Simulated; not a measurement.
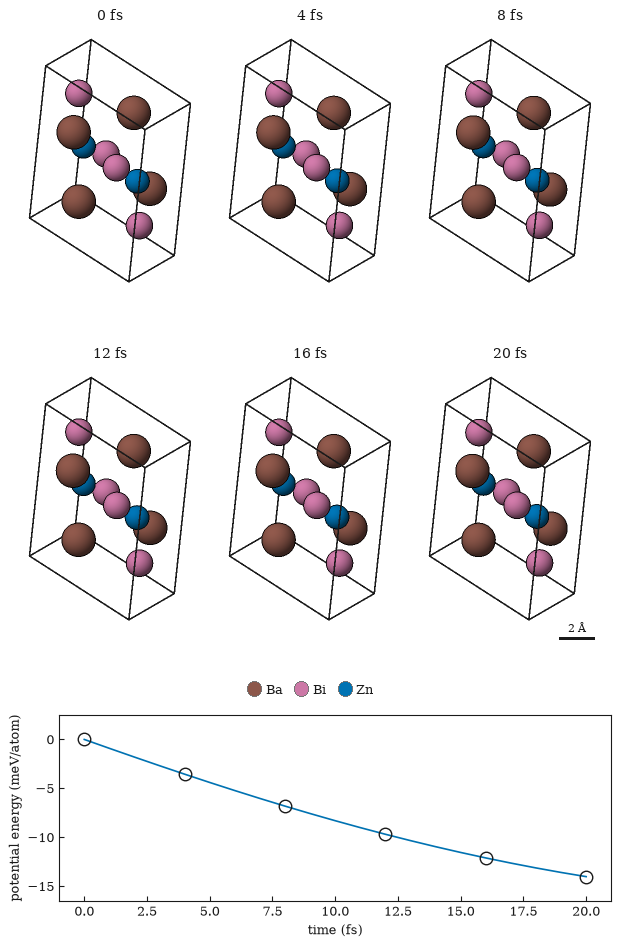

A Born-Oppenheimer molecular dynamics run of a 10-atom cell of Ba2ZnBi2, 20 fs long. Frames and the history of the run. The picture is a spheres-only view of the simulation cell, seen slightly off an axis.

Theory: DFT, PAW plane waves, PBEsol. Settings: plane-wave cutoff 420 eV; k-point mesh 3 × 2 × 2; Gaussian smearing 0.1 eV; constant energy (NVE); velocities drawn for 1200 K; time step 1 fs.

Input
```yaml
crystal:
  lattice:
    - [0.035171, 0.039557, 7.067285]
    - [7.377272, -3.632006, 3.548866]
    - [7.383861, 3.714177, -3.477796]
  atoms:
    - { symbol: Ba, position: [0.31065, 0.048446, 0.684991] }
    - { symbol: Ba, position: [0.721136, 0.954091, 0.33004] }
    - { symbol: Ba, position: [0.166933, 0.698638, 0.056926] }
    - { symbol: Ba, position: [0.728635, 0.369026, 0.932693] }
    - { symbol: Bi, position: [0.333476, 0.804813, 0.421418] }
    - { symbol: Bi, position: [0.694214, 0.183687, 0.589901] }
    - { symbol: Bi, position: [0.173207, 0.4148, 0.819652] }
    - { symbol: Bi, position: [0.790732, 0.628616, 0.1732] }
    - { symbol: Zn, position: [0.251541, 0.460741, 0.497864] }
    - { symbol: Zn, position: [0.771624, 0.518012, 0.475583] }
kpoints:
  mp_grid: { grid: [3, 2, 2] }
magnetization:
  spin_polarized: false
scf:
  occupations: { method: gaussian, width: 0.1 }
hamiltonian:
  pseudopotentials: { kind: paw }
  xc: pbesol
basis:
  ecutwfc: 420
md:
  timestep: 1.0
  n_steps: 20
  ensemble: nve
  temperature: 1200.0
  initial_velocities: maxwell_boltzmann
  seed: 46301
```

Run as
```bash
dft run input.yaml --threads 2 --pin off --max-ram 2560MiB --backend cpu --events-out ev --progress --plain --runs-dir out
```

Question: Describe the run.

Answer: Root-mean-square distances from the starting positions over the second half, with the common drift of all atoms taken out: Zn 0.11 Å, Ba 0.06 Å, Bi 0.06 Å. The run lasts only 20 fs, too short to tell vibration from diffusion. Over the second half the temperature averages 1298 K (spread ±16 K). The potential energy in the second half lies on average 11.4 meV per atom below the first frame.

The run took about 8 core-minutes on a shared host.
